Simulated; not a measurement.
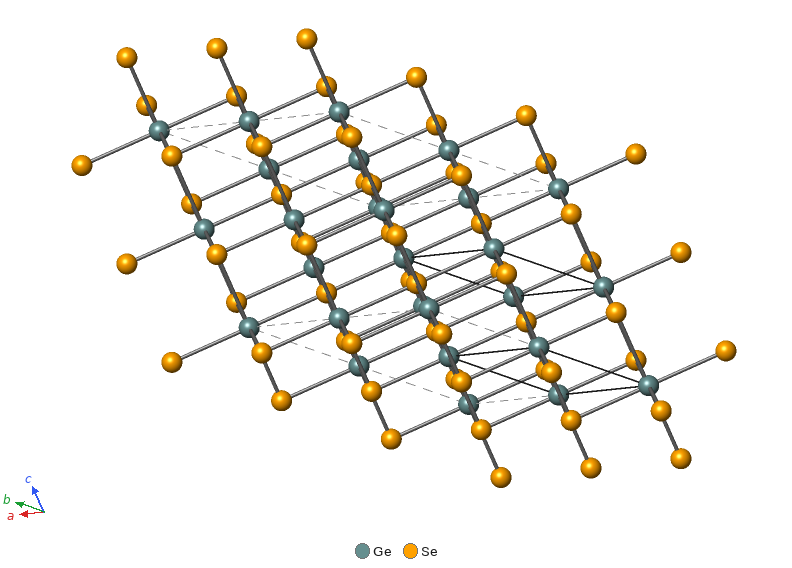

Ball-and-stick representation of a periodic structure, projected from a general direction. The picture spans 2×2×2 cells, one simulation cell being drawn with solid lines. A few atoms beyond the faces are included.

The program read this input:
```yaml
crystal:
  lattice:
    - [0.0, 2.8389994711, 2.8389994711]
    - [2.8389994711, 0.0, 2.8389994711]
    - [2.8389994711, 2.8389994711, 0.0]
  atoms:
    - { symbol: Ge, position: [0.0, 0.0, 0.0] }
    - { symbol: Se, position: [0.5, 0.5, 0.5] }
kpoints:
  mp_grid: { grid: [8, 8, 8] }
  band_path:
    path:
      - [0.0, 0.0, 0.0]
      - [0.5, 0.0, 0.5]
      - [0.625, 0.25, 0.625]
      - [0.375, 0.375, 0.75]
      - [0.5, 0.5, 0.5]
      - [0.5, 0.25, 0.75]
      - [-0.009277, -0.005046, 0.49528]
    npoints: 1
hamiltonian:
  xc: r2scan
scf:
  occupations: { method: fermi_dirac, width: 0.02 }
  n_extra_bands: 4
output:
  forces: true
  stress: true
  eigenvalues: true
```
Run as:
```sh
dft run input.yaml --threads 2 --pin off --max-ram 18432MiB --backend cpu --events-out ev --progress --plain --runs-dir out
```

The calculation used DFT, r2SCAN, plane waves, PAW, with cutoff 500 eV, an 8×8×8 k-point mesh, Fermi-Dirac smearing of 0.02 eV, no spin polarisation.

Is it conducting or gapped at this level?

A semiconductor at this level, with a gap of 0.10 eV, direct.

Which way would the volume go on relaxing?

The computed pressure is -1.7 GPa (stretched: it would shrink).

The model was built from a structure type filled with these elements by a generator (whether the compound takes this form wasn't checked). The cell was then strained or its atoms displaced on purpose. It went into a calculation with the program.

The r2SCAN single point behind this (2 atoms in its input) needed 1.6 s of wall time on 2 threads of AMD EPYC 7R13 (Zen 3), with a peak memory of 0.58 GiB. The host was shared, so the time is rough. The program was a development build.
